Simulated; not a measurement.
Cd3HgTe4: band-structure calculation (part 1 of 2)

System: Cd3HgTe4 (P-43m, 8 atoms in the cell).
Method: DFT r2SCAN, scalar-relativistic, plane waves, PAW, no spin polarisation.

The structure was made by a generator, so it may or may not be a known phase.

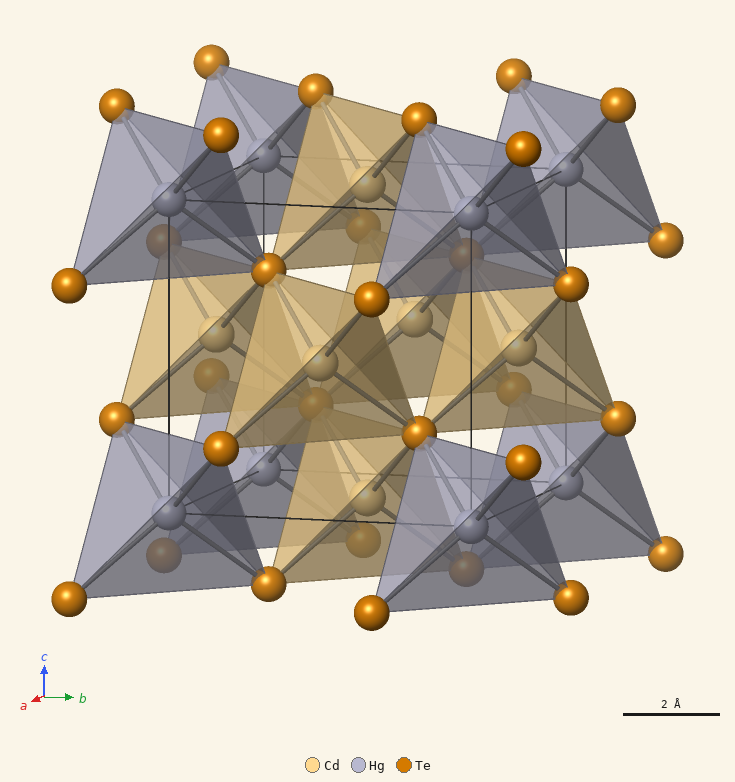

The structure (polyhedral view of the cell of the calculation, seen slightly off an axis; polyhedra are completed across the faces of the cell). An atom can appear more than once, as a periodic image.

Results in brief:

- outcome: converged
- space group (tolerance 0.01 Å): P-43m (215)
- electrons treated: 144
- free energy: −66615.4072 eV
- Fermi energy: 6.839 eV
- gap on the k-point mesh: 0.60 eV
- gap on the band path: 0.60 eV
- pressure: −1.15 GPa
- largest force (length of the vector): 0.020 eV/Å
- hardware: 4 threads of AMD EPYC (Zen 5), 32 GiB of memory available, shared host
- wall time: 50 s (CPU time 3.3 min)
- peak memory: 2.6 GiB

Notes:

Spin–orbit coupling is left out, which matters for Hg.

Input:
```yaml
crystal:
  lattice:
    - [6.6293392, 0.0, 0.0]
    - [0.0, 6.6293392, 0.0]
    - [0.0, 0.0, 6.6293392]
  atoms:
    - { symbol: Cd, position: [0.0, 0.5, 0.5] }
    - { symbol: Cd, position: [0.5, 0.0, 0.5] }
    - { symbol: Cd, position: [0.5, 0.5, 0.0] }
    - { symbol: Hg, position: [0.0, 0.0, 0.0] }
    - { symbol: Te, position: [0.749052, 0.749052, 0.250948] }
    - { symbol: Te, position: [0.749052, 0.250948, 0.749052] }
    - { symbol: Te, position: [0.250948, 0.749052, 0.749052] }
    - { symbol: Te, position: [0.250948, 0.250948, 0.250948] }
basis:
  ecutwfc: 500
kpoints:
  mp_grid: { grid: [6, 6, 6] }
  band_path:
    path:
      - [[0.0, 0.0, 0.0], [0.0, 0.5, 0.0], [0.5, 0.5, 0.0], [0.0, 0.0, 0.0], [0.5, 0.5, 0.5], [0.0, 0.5, 0.0]]
      - [[0.5, 0.5, 0.5], [0.5, 0.5, 0.0]]
    npoints: 14
hamiltonian:
  xc: r2scan
scf:
  occupations: { method: gaussian, width: 0.01 }
  n_extra_bands: 20
output:
  forces: true
  stress: true
  eigenvalues: true
  populations: true
  dos: { projected: true, de: 0.02, nscf_kmesh: { grid: [8, 8, 8] } }
  bader: true
  write_density: true
  write_potential: true
  elf: true
  volumetric_format: npy
```

Launch command:
```bash
dft run input.yaml --threads 4 --pin off --max-ram 8192MiB --backend cpu --events-out ev --progress --plain --runs-dir out
```

Output:
```
scf.n_extra_bands = 20 over 72 filled bands (N_el = 144.0): the run solves 92 bands
Engine: dft, x86_64-unknown-linux-gnu
Pseudopotentials: kind: paw
Pseudopotential: Cd, paw, valence charge 20, recommended cutoff 500 eV (meta_gga), Cd.paw
Pseudopotential: Hg, paw, valence charge 20, recommended cutoff 500 eV (meta_gga), Hg.paw
Pseudopotential: Te, paw, valence charge 16, recommended cutoff 500 eV (meta_gga), Te.paw
Functional definition: r2SCAN
  parameter k0 = 0.174
  parameter k1 = 0.065
  parameter a1 = 4.9479
  exchange = r2scan_x(k0 = k0, k1 = k1, a1 = a1)
  correlation = r2scan_c
Crystal: 8 atoms, lattice volume = 291.347 Å³
Basis set: ecut = 500 eV, 7441 PW (Γ), exchange–correlation on 200×200×200 points (64 copies of the dense FFT grid, shifted against one another)
Bands: 92, of which v1, the nominal top of the filled ones, is band 72 counted from 1 (71 counted from 0)
Symmetry: 24 space group operations
Space group: P-43m (ITA 215), of the structure as read, at distance tolerance 6.6e-5 Å
k-points: 20 of 216 (time reversal used)
Non-local potential: Cd, projectors of the file, l = 0: 3, l = 1: 2, l = 2: 2, l = 3: 1
Non-local potential: Hg, projectors of the file, l = 0: 3, l = 1: 2, l = 2: 2, l = 3: 1
Non-local potential: Te, projectors of the file, l = 0: 2, l = 1: 2, l = 2: 2, l = 3: 2
PAW form: soft (Blöchl's): semilocal exchange-correlation on the pseudo side does not see the compensation charge
PAW frozen core: Cd, regenerated for the run's functional (the file was generated under x = pbe(κ = 0.804, μ = 0.2195149727645171), c = pbe(β = 0.06672455060314922))
PAW frozen core: Hg, regenerated for the run's functional (the file was generated under x = pbe(κ = 0.804, μ = 0.2195149727645171), c = pbe(β = 0.06672455060314922))
PAW frozen core: Te, regenerated for the run's functional (the file was generated under x = pbe(κ = 0.804, μ = 0.2195149727645171), c = pbe(β = 0.06672455060314922))
PAW one-centre angular grid: Cd, 590 points (default); XC on 160 Gauss nodes
PAW one-centre angular grid: Hg, 590 points (default); XC on 160 Gauss nodes
PAW one-centre angular grid: Te, 590 points (default); XC on 160 Gauss nodes
Initial density: superposition of atomic densities (neutral atoms: chi_scale 0, normalization atom), corrected by the library's trained network
Initial wavefunctions: pseudopotential atomic-orbital guess
Functional: x = r2scan, c = r2scan; τ floored in thin density (d = 2e-4 eV/Å³)
SCF iter   1: F=—  HF=-66615.389909 eV  |F-HF|=—  |Δ(HF+E_count)|=         —  Δρ=4.74e-3  dr2=4.67e-2  dr2_τ=4.80e-2  ethr=1.77e-3  ⟨swp⟩=6.5  Hψ=7074  notcnv=0  defer=135
preconditioner: auto → Resta (q_TF=auto, 2.426 Å⁻¹)  ε∞=3.3  [insulator: Δε(μ)=0.554 eV  Ē_g=12.236 eV  σ=0.010 eV  W_gap=1.00  n_scr=80 (ndim 8)  ℏωp=18.5 eV  f_vac=0.205  D(μ)=0.00/eV (n_scr^D=0)  ε∞_Penn≈3.3]
SCF iter   2: F=—  HF=-66615.403421 eV  |F-HF|=—  |Δ(HF+E_count)|=   1.35e-2  Δρ=2.42e-3  dr2=8.12e-3  dr2_τ=1.90e-3  ethr=3.25e-5  ⟨swp⟩=3.0  Hψ=3051  notcnv=0  defer=286
SCF iter   3: F=—  HF=-66615.406835 eV  |F-HF|=—  |Δ(HF+E_count)|=   3.41e-3  Δρ=7.68e-4  dr2=1.28e-3  dr2_τ=8.22e-5  ethr=5.64e-6  ⟨swp⟩=2.8  Hψ=2964  notcnv=0  defer=286
SCF iter   4: F=—  HF=-66615.407505 eV  |F-HF|=—  |Δ(HF+E_count)|=   6.71e-4  Δρ=1.30e-4  dr2=8.10e-5  dr2_τ=4.12e-6  ethr=8.87e-7  ⟨swp⟩=2.0  Hψ=2388  notcnv=0  defer=286
SCF iter   5: F=—  HF=-66615.407159 eV  |F-HF|=—  |Δ(HF+E_count)|=   3.47e-4  Δρ=5.65e-5  dr2=1.20e-5  dr2_τ=4.14e-7  ethr=5.62e-8  ⟨swp⟩=2.0  Hψ=2674  notcnv=0  defer=286
SCF iter   6: F=—  HF=-66615.407166 eV  |F-HF|=—  |Δ(HF+E_count)|=   7.42e-6  Δρ=1.09e-5  dr2=5.73e-7  dr2_τ=1.65e-8  ethr=8.37e-9  ⟨swp⟩=2.0  Hψ=2274  notcnv=0  defer=286
SCF iter   7: F=-66615.407167 eV  HF=-66615.407167 eV  |F-HF|=1.57e-8  |Δ(HF+E_count)|=   4.68e-7  Δρ=3.99e-6  dr2=4.78e-8  dr2_τ=1.96e-9  ethr=6.94e-11  ⟨swp⟩=17.9  Hψ=14764  notcnv=0
SCF 1 converged in 7 iterations: F = -66615.407167 eV  dr2 = 4.78e-8
  greatest PAW one-centre occupation: 1.001 electrons in one spin orbital (limit 2), on the Cd atom at site 2 (counted from 0), in its partial waves of l = 1
```

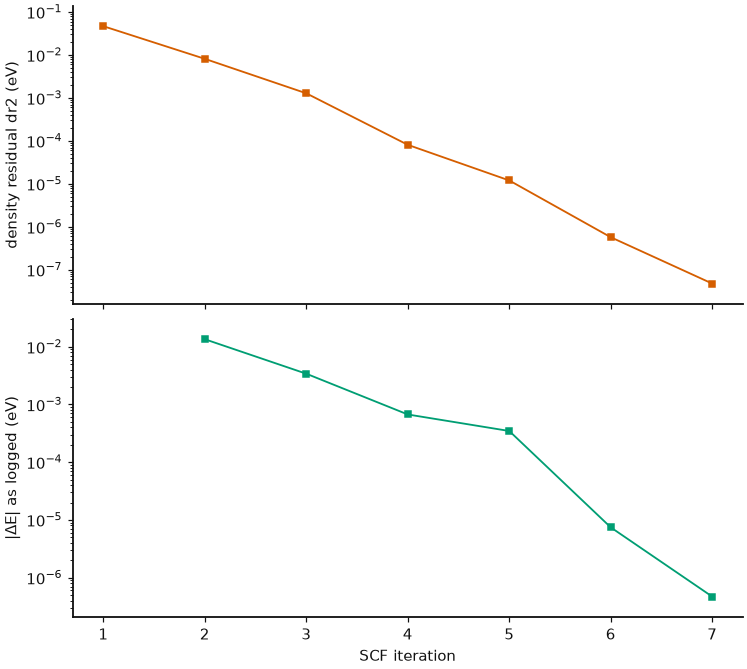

Convergence of the self-consistent field: density residual dr2 and size of the energy change against the SCF iteration. The residual falls at every step.

```
NSCF: frozen V_eff on 86 k-points
NSCF: frozen V_eff on 35 k-points
SCF converged after 7 iterations
Free energy (F): -66615.407167 eV
Harris-Foulkes:  -66615.407167 eV  (|F-HF|=1.57e-8)
Internal energy: -66615.407167 eV  (E = F + TS)
E sigma→0 (E₀):  -66615.407167 eV
Fermi energy:    6.838801 eV
--- Per-component energies (eV) ---
  E_band       = -3402.698986
  E_kinetic    = 2835.884173
  E_local      = -21676.503712  (includes V_loc(G=0)·N_el)
  E_nonlocal   = -1062.709445
  E_hartree    = 10791.912736
  E_xc         = -1170.503615
  E_vxc        = -1470.094818  (∫ρ·V_xc dr)
  E_paw        = -41037.355779  (= ΣΔE_a)
  E_vpaw       = -3712.743134  (= ΣTr[D̂ρ^β])
  E_aug_tail   = 0.000286  (compensation charges beyond the density's cutoff)
  E_vtau       = 99.650491  (kinetic-family band-sum trace: ∫τ·v_τ [+ j·A + Jᵃ·Aᵃ] dr)
  E_ewald      = -15295.427992
  E_core_change = -0.703818  (= ΣΔE_core)
  E_smearing   = -0.000000  (= −TS)
  E_closure    = -0.000000  (closes the sum)
  Σ components = -66615.407167   (vs F -66615.407167, Δ=0.00e0)
--- Forces (eV/Å), atoms counted from 1 ---
  atom   1  Cd    -0.00000000     0.00000000     0.00000000
  atom   2  Cd    -0.00000000     0.00000000    -0.00000000
  atom   3  Cd    -0.00000000     0.00000000    -0.00000000
  atom   4  Hg    -0.00000000     0.00000000     0.00000000
  atom   5  Te     0.01131365     0.01131365    -0.01131365
  atom   6  Te     0.01131365    -0.01131365     0.01131365
  atom   7  Te    -0.01131365     0.01131365     0.01131365
  atom   8  Te    -0.01131365    -0.01131365    -0.01131365
  max |Σ_I F_I| component: 1.75e-16 eV/Å
--- Stress (GPa, compression-positive) ---
       -1.154188      -0.000000      -0.000000
        0.000000      -1.154188      -0.000000
        0.000000      -0.000000      -1.154188
  P = ⅓ Tr σ = -1.1542 GPa (-11.542 kbar)
--- Band table (eV; the first three rows and the last of 20) ---
  k-point 0: bands = ["-110.0691", "-98.3667", "-98.3667", "-98.3667", "-58.5189", "-58.5189", "-58.5189", "-58.5185", "-58.5185", "-58.5185", "-58.5185", "-58.5185", "-58.5185", "-57.9167", "-57.9167", "-57.9167", "-30.2763", "-30.2754", "-30.2754", "-30.2754", "-30.2650", "-30.2650", "-30.2647", "-30.2647", "-30.2647", "-30.2643", "-30.2643", "-30.2643", "-30.2456", "-30.2456", "-30.2454", "-30.2454", "-30.2454", "-30.2450", "-30.2450", "-30.2450", "-4.7810", "-4.2739", "-4.2739", "-4.2739", "-1.9152", "-1.9152", "-1.9152", "-1.8166", "-1.8166", "-1.8166", "-1.8092", "-1.7695", "-1.7695", "-1.7134", "-1.7134", "-1.6965", "-1.4517", "-1.4517", "-1.4517", "0.0504", "0.0504", "0.0583", "0.0583", "0.0583", "1.7922", "2.4586", "2.4586", "4.7407", "4.7407", "4.7407", "4.8007", "4.8007", "4.8007", "6.5383", "6.5383", "6.5383", "7.1391", "8.9001", "9.5475", "9.5475", "9.5475", "9.5491", "9.5491", "11.5413", "11.5413", "11.5413", "14.0570", "15.3054", "15.4922", "15.4922", "15.9205", "15.9205", "15.9205", "15.9394", "15.9394", "15.9394"]
```
